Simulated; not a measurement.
**Si48C47 (charge −1): single-point calculation (part 2 of 2)**

Si48C47 (defect cell, 95 atoms in the cell, total charge −1); DFT, r2SCAN, PAW, plane waves; cutoff 500 eV, 1×1×1 k-mesh, Fermi–Dirac smearing of 0.01 eV.

## Output, continued
```
--- Forces (eV/Å), atoms counted from 1 ---
  atom   1  Si     0.03185671     0.01228364     0.00046373
  atom   2  Si     0.00560870    -0.03696884     0.02489285
  atom   3  Si    -0.00891811     0.01916214     0.00253557
  atom   4  Si    -0.03292643    -0.03655090    -0.01837655
  atom   5  Si     0.00385261     0.02150883    -0.02128643
  atom   6  Si     0.15185718     0.02070247     0.01314539
  atom   7  Si     0.00004665     0.07844121    -0.00046657
  atom   8  Si     0.03784739     0.01270718    -0.00724664
  atom   9  Si    -0.00750448     0.00160624    -0.02895199
  atom  10  Si    -0.07566719    -0.11593927     0.05401146
  atom  11  Si    -0.01204250    -0.02001787    -0.00235341
  atom  12  Si     0.03107403     0.01861304     0.01762399
  atom  13  Si     0.00077519     0.00191098     0.00074857
  atom  14  Si     0.04004492     0.03267026    -0.02147289
  atom  15  Si     0.00503318     0.01195076    -0.00933707
  atom  16  Si    -0.00447682    -0.00172457    -0.00224235
  atom  17  Si     0.01251415     0.00077546     0.01322922
  atom  18  Si     0.02406526    -0.01986433    -0.02777120
  atom  19  Si    -0.00299045    -0.00692953     0.00312139
  atom  20  Si     0.00215371     0.00543816     0.00268545
  atom  21  Si     0.00523527    -0.00862020     0.01362655
  atom  22  Si    -0.01028052    -0.04525036    -0.00421477
  atom  23  Si     0.00598896    -0.00461464    -0.00184356
  atom  24  Si    -0.00408915    -0.00679435     0.00124411
  atom  25  Si     0.00607352     0.00436115    -0.00765768
  atom  26  Si    -0.00699348    -0.00639458    -0.01274461
  atom  27  Si    -0.00718203     0.03107445    -0.00873782
  atom  28  Si     0.00677647    -0.00422177    -0.00388547
  atom  29  Si     0.01970553    -0.01706122     0.02350181
  atom  30  Si     0.00204076     0.00307744    -0.00862477
  atom  31  Si     0.00317099     0.00605093    -0.00388960
  atom  32  Si    -0.02765002     0.02355407     0.00308788
  atom  33  Si     0.01572258    -0.01387522    -0.00980359
  atom  34  Si     0.00128094    -0.00805928    -0.01545663
  atom  35  Si    -0.03714371    -0.01289710    -0.01424952
  atom  36  Si     0.00501435    -0.00643461    -0.01032573
  atom  37  Si    -0.00934058     0.00368258     0.00358338
  atom  38  Si     0.00332170     0.00623552    -0.00071784
  atom  39  Si     0.00451640     0.00514355     0.00635990
  atom  40  Si    -0.00569746     0.00268803     0.00438887
  atom  41  Si    -0.00606074     0.00587986     0.00833290
  atom  42  Si     0.00698618    -0.01543326     0.02829444
  atom  43  Si    -0.00351994     0.00280855     0.02770576
  atom  44  Si    -0.00580582     0.00044418    -0.00042070
  atom  45  Si    -0.01508576     0.00573393     0.01114747
  atom  46  Si     0.01422728    -0.00007342     0.01983293
  atom  47  Si     0.00373048    -0.00527187     0.00831508
  atom  48  Si    -0.00575710    -0.00238147    -0.00091014
  atom  49  C      0.00963237    -0.00301121    -0.00877775
  atom  50  C     -0.00620687    -0.01610484    -0.00189177
  atom  51  C     -0.01161996     0.00088563    -0.00073681
  atom  52  C      0.01417691     0.00830287    -0.00394282
  atom  53  C     -0.00133014    -0.01187926    -0.00937986
  atom  54  C     -0.04036730    -0.06074781    -0.06484830
  atom  55  C     -0.02874906     0.01246873    -0.03908680
  atom  56  C      0.00621617    -0.00700345    -0.00809871
  atom  57  C      0.00055897    -0.00281764    -0.01475391
  atom  58  C      0.03674895     0.05520332    -0.05045791
  atom  59  C     -0.00918228     0.00939894    -0.00696311
  atom  60  C      0.01506712     0.00645283    -0.00767908
  atom  61  C     -0.00655385    -0.00293672    -0.00383191
  atom  62  C      0.00404908     0.00192461     0.00323099
  atom  63  C      0.00408562    -0.00203774    -0.00069584
  atom  64  C      0.00767123     0.00885832     0.00277705
  atom  65  C     -0.00027085    -0.00672067     0.00320384
  atom  66  C      0.00209187    -0.00534241     0.04081618
  atom  67  C     -0.05288577     0.02024422     0.07808072
  atom  68  C     -0.00743227     0.00245903    -0.00517079
  atom  69  C      0.01865376    -0.00962836     0.01217586
  atom  70  C      0.01371969     0.00170180     0.04976132
  atom  71  C     -0.00024525     0.00588077     0.00044717
  atom  72  C      0.00322266    -0.00587616     0.00596957
  atom  73  C     -0.01728055    -0.00527515    -0.00787945
  atom  74  C     -0.10979655    -0.05394892    -0.02517103
  atom  75  C     -0.02610951    -0.02530235     0.00528628
  atom  76  C     -0.01592345    -0.00633941     0.00034670
  atom  77  C      0.02809447    -0.03643217     0.00858216
  atom  78  C     -0.02919440     0.04548084     0.00724073
  atom  79  C     -0.04842440    -0.01590505    -0.01182979
  atom  80  C      0.04727738    -0.01896351    -0.01518909
  atom  81  C      0.01798415     0.13957260    -0.04496772
  atom  82  C      0.00594208     0.02106246    -0.00655539
  atom  83  C     -0.01308958     0.01738549    -0.01032595
  atom  84  C      0.00227777     0.00021033     0.00684481
  atom  85  C      0.00283592     0.00017860     0.00411990
  atom  86  C      0.00368728    -0.00137721     0.00146970
  atom  87  C     -0.00732181     0.00310420     0.00424485
  atom  88  C      0.01002248    -0.00241375     0.02077080
  atom  89  C      0.00956817    -0.00082348     0.01035824
  atom  90  C      0.00622575    -0.00342983     0.00497046
  atom  91  C      0.00043341    -0.00201149    -0.00629863
  atom  92  C     -0.00660176     0.00616183     0.00848577
  atom  93  C     -0.00104225     0.00145936     0.00743454
  atom  94  C      0.00684395    -0.00369051     0.01253449
  atom  95  C      0.00116826    -0.00155055     0.00636192
  max |Σ_I F_I| component: 1.27e-4 eV/Å
--- Charged-cell corrections in eV (Makov–Payne, q = -1.000 e, ε = 9.700) ---
  F (periodic)     = -42515.946219  (uncorrected; the corrections below are reported, never added to it)
  E_corr1          = +0.210028  (monopole, q²α_M/2εL)
  F Makov-Payne    = -42515.736191  (F + E_corr1; no measured alignment; for a localised charge, not one spread in a band: unchecked)
--- Band table (eV) ---
  k-point 0 ↑: bands = ["-6.6539", "-6.1105", "-6.0231", "-5.9029", "-5.4861", "-5.3873", "-5.2700", "-5.0426", "-4.8446", "-4.7689", ... 76 levels left out ..., "3.6809", "3.7650", "3.8660", "3.9185", "3.9859", "4.0261", "4.0534", "4.1128", "4.1298", "4.3281", "4.4006", "4.5404", "4.6257", "4.7057", "4.7388", "4.8065", "4.8706", "4.9061", "5.1060", "5.1754", "5.2075", "5.2360", "5.2641", "5.3654", "5.3938", "5.4315", "5.4543", "5.4882", "5.5244",
      "5.5724", "5.5984", "5.6477", "5.7095", "5.7187", "5.7369", "5.7915", "5.8294", "5.9171", "5.9623", "6.0016", "6.0313", "6.1013", "6.1422", "6.1801", "6.2171", "6.3019", "6.3687", "6.4405", "6.4975", "6.5246", "6.5465", "6.5659", "6.6006", "6.6120", "6.7031", "6.7389", "6.7840", "6.8978", "6.9474", "6.9665", "6.9886", "7.0503", "7.0773", "7.1252", "7.1450", "7.1847", "7.2241", "7.2580", "7.2768",
      "7.2996", "7.3335", "7.3660", "7.4273", "7.4489", "7.4798", "7.5196", "7.5663", "7.5971", "7.6273", "7.6708", "7.6977", "7.7339", "7.7899", "7.8215", "7.8463", "7.8708", "7.9138", "7.9412", "7.9967", "8.0676", "8.1014", "8.1738", "8.2141", "8.2906", "8.3710", "8.4522", "8.5314", "8.5575", "8.6251", "8.7207", "8.7341", "8.9079", "9.0938", "10.6825", "11.0743", "12.1173", "12.3927", "12.5438", "12.7072",
      "12.7937", "12.9588", "13.1497", "13.2812", "13.3909", "13.5176", "13.5214", "13.6093", "13.7130", "13.7476", "13.7786", "13.8588", "13.9259", "14.0537", "14.1362", "14.3146", "14.3606", "14.5257", "14.5981", "14.7200", "14.8137", "14.8285", "14.8604", "14.8849", "14.9774", "14.9862", "15.0311", "15.0879", "15.1673", "15.1938", "15.3177", "15.3591", "15.4251", "15.5742", "15.6258", "15.7048", "15.7432", "15.8076", "15.8209", "15.8731",
      "15.9315", "15.9891", "16.0496", "16.0890", "16.1544", "16.1878", "16.2129", "16.2433", "16.2803", "16.3073", "16.3482", "16.4031", "16.4434", "16.4489", "16.5779", "16.6571", "16.7046", "16.7656", "16.7927", "16.8202", "16.8743", "16.9527", "16.9858", "17.0090", "17.0702", "17.0844", "17.1077", "17.1385", "17.1933", "17.2590", "17.3462", "17.3694", "17.3819", "17.4173", "17.4485", "17.4990", "17.5151", "17.5558", "17.6334", "17.6588",
      "17.7027", "17.7668", "17.7990", "17.8381", "17.8719", "17.9032", "17.9394", "17.9641", "17.9851", "18.0285", "18.0763"]
  k-point 0 ↓: bands = ["-6.6462", "-6.1036", "-6.0131", "-5.8943", "-5.4761", "-5.3805", "-5.2582", "-5.0343", "-4.8355", "-4.7579", ... 76 levels left out ..., "3.6923", "3.7753", "3.8810", "3.9279", "3.9922", "4.0355", "4.0742", "4.1330", "4.1496", "4.3526", "4.4254", "4.5500", "4.6361", "4.7166", "4.7587", "4.8230", "4.8823", "4.9196", "5.1331", "5.1886", "5.2177", "5.2428", "5.2757", "5.3758", "5.4046", "5.4392", "5.4644", "5.5010", "5.5370",
      "5.5798", "5.6147", "5.6579", "5.7208", "5.7259", "5.7485", "5.7990", "5.8384", "5.9297", "5.9757", "6.0149", "6.0498", "6.1224", "6.1567", "6.1937", "6.2312", "6.3157", "6.3795", "6.4533", "6.5096", "6.5340", "6.5601", "6.5716", "6.6147", "6.6213", "6.7229", "6.7499", "6.7992", "6.9111", "6.9599", "6.9800", "6.9978", "7.0612", "7.0872", "7.1371", "7.1593", "7.1948", "7.2357", "7.2686", "7.2860",
      "7.3131", "7.3441", "7.3774", "7.4365", "7.4608", "7.4973", "7.5364", "7.5760", "7.6063", "7.6369", "7.6855", "7.7104", "7.7590", "7.8044", "7.8354", "7.8574", "7.8817", "7.9254", "7.9531", "8.0145", "8.0785", "8.1144", "8.1875", "8.2270", "8.3047", "8.3862", "8.4621", "8.5509", "8.5774", "8.6393", "8.7318", "8.7465", "8.9221", "9.1082", "10.8214", "11.9381", "12.3099", "12.4325", "12.5749", "12.7394",
      "12.8278", "12.9807", "13.1883", "13.3192", "13.4130", "13.5358", "13.5464", "13.6208", "13.7365", "13.7754", "13.8180", "13.8919", "13.9603", "14.0748", "14.1665", "14.3308", "14.3881", "14.5466", "14.6196", "14.7465", "14.8346", "14.8525", "14.8762", "14.9027", "14.9928", "15.0028", "15.0523", "15.1008", "15.1921", "15.2257", "15.3343", "15.3787", "15.4442", "15.5898", "15.6429", "15.7270", "15.7641", "15.8236", "15.8318", "15.8977",
      "15.9552", "16.0117", "16.0681", "16.1040", "16.1748", "16.2037", "16.2396", "16.2610", "16.2975", "16.3309", "16.3645", "16.4191", "16.4602", "16.4757", "16.5899", "16.6804", "16.7191", "16.7801", "16.8187", "16.8400", "16.8952", "16.9655", "17.0017", "17.0307", "17.0903", "17.1054", "17.1211", "17.1561", "17.2122", "17.2809", "17.3589", "17.3843", "17.4032", "17.4302", "17.4753", "17.5118", "17.5377", "17.5679", "17.6504", "17.6838",
      "17.7199", "17.7810", "17.8212", "17.8658", "17.8926", "17.9239", "17.9616", "17.9788", "18.0159", "18.0473", "18.0875"]
--- Löwdin populations: 95 sites ---
  site symbol       q [e]    m [muB]
     0     Si      2.8930     0.0001
     1     Si      2.9027     0.0003
     2     Si      2.8961     0.0012
     3     Si      2.8853     0.0069
     4     Si      2.8886     0.0040
     5     Si      3.2286     0.0382
     6     Si      3.3111     0.3275
     7     Si      2.8894     0.0059
     8     Si      2.8890     0.0006
     9     Si      3.2199     0.0389
    10     Si      2.8942     0.0011
    11     Si      2.9043     0.0015
    12     Si      2.9046    -0.0001
    13     Si      2.9132     0.0023
    14     Si      2.8989     0.0006
    15     Si      2.9029     0.0002
    16     Si      2.8986     0.0015
    17     Si      3.3993     0.2335
    18     Si      2.8969     0.0003
    19     Si      2.9056     0.0002
    20     Si      2.8999     0.0030
    21     Si      2.9131     0.0020
    22     Si      2.9052     0.0003
    23     Si      2.9073    -0.0001
    24     Si      2.9034    -0.0000
    25     Si      2.9032     0.0005
    26     Si      2.9002     0.0021
    27     Si      2.8998     0.0004
    28     Si      2.9067     0.0211
    29     Si      2.9029     0.0002
    30     Si      2.9036     0.0002
    31     Si      2.8964    -0.0001
    32     Si      2.8992    -0.0002
    33     Si      2.9034     0.0007
    34     Si      2.8984     0.0027
    35     Si      2.9022     0.0006
    36     Si      2.8888     0.0002
    37     Si      2.8899     0.0004
    38     Si      2.8884     0.0004
    39     Si      2.8865     0.0014
    40     Si      2.8870    -0.0002
    41     Si      2.8871     0.0117
    42     Si      2.8825     0.0007
    43     Si      2.8886     0.0020
    44     Si      2.8842     0.0006
    45     Si      2.8867     0.0107
    46     Si      2.8881     0.0005
    47     Si      2.8887     0.0014
    48      C      5.0277     0.0001
    49      C      5.0254    -0.0008
    50      C      5.0290     0.0010
    51      C      5.0282     0.0020
    52      C      5.0273    -0.0002
    53      C      4.9991     0.0219
    54      C      5.0153    -0.0019
    55      C      5.0287     0.0018
    56      C      5.0312     0.0005
    57      C      4.9979     0.0141
    58      C      5.0293     0.0009
    59      C      5.0256    -0.0002
    60      C      5.0270     0.0003
    61      C      5.0258     0.0008
    62      C      5.0274     0.0001
    63      C      5.0287     0.0012
    64      C      5.0293     0.0005
    65      C      5.0256     0.0089
    66      C      5.0059     0.0416
    67      C      5.0277    -0.0001
    68      C      5.0273     0.0004
    69      C      5.0257     0.0155
    70      C      5.0273     0.0002
    71      C      5.0264     0.0008
    72      C      5.0379     0.0020
    73      C      4.9876    -0.0032
    74      C      5.0162     0.0056
    75      C      5.0391     0.0000
    76      C      5.0359     0.0238
    77      C      5.0216     0.0072
    78      C      5.0316     0.0061
    79      C      5.0342     0.0304
    80      C      4.9881    -0.0009
    81      C      5.0362     0.0001
    82      C      5.0299     0.0024
    83      C      5.0379     0.0002
    84      C      5.0398     0.0001
    85      C      5.0425     0.0091
    86      C      5.0404    -0.0010
    87      C      5.0450     0.0129
    88      C      5.0386     0.0002
    89      C      5.0404     0.0000
    90      C      5.0469     0.0022
    91      C      5.0416    -0.0009
    92      C      5.0373     0.0006
    93      C      5.0432     0.0092
    94      C      5.0399    -0.0004
  spilling = 0.010671 (of n_electrons = 381.000000)
```

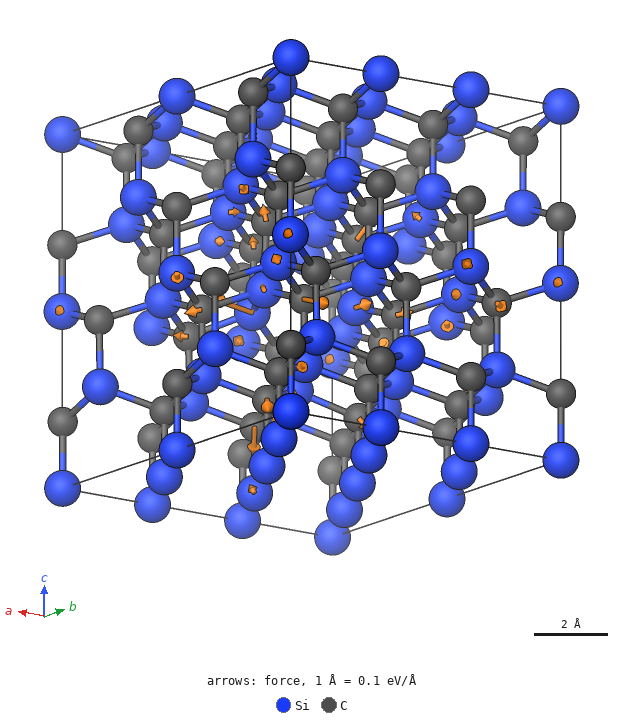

Forces on the atoms as orange arrows (ball-and-stick view of the cell of the calculation, seen at an oblique angle); the smallest are left out. The largest act on Si6, Si10 (0.15 eV/Å); C81 (0.15 eV/Å); C74 (0.12 eV/Å); C54, C67 (0.10 eV/Å), among others. Atoms are counted from 1 in the order of the input and aren't labelled in the picture. 

## Results in brief

| quantity | value |
| --- | --- |
| outcome | converged |
| electrons treated | 381 |
| free energy | −42515.9462 eV |
| Fermi energy | 11.506 eV |
| net moment of the cell | 1.00 μB |
| largest force (length of the vector) | 0.154 eV/Å |
| hardware | 1 × NVIDIA GB300 Max-Q, 8 threads of Arm Neoverse-V2, 125 GiB of memory available, shared host |
| wall time | 8.5 s (CPU time 25 s) |
| peak memory | 3.2 GiB |

## Remarks

Warnings of the run: the fixed-moment state was not checked against others; no lower state was ruled out. The k-point mesh may be coarse for a cell of this size, so the results may not be converged.
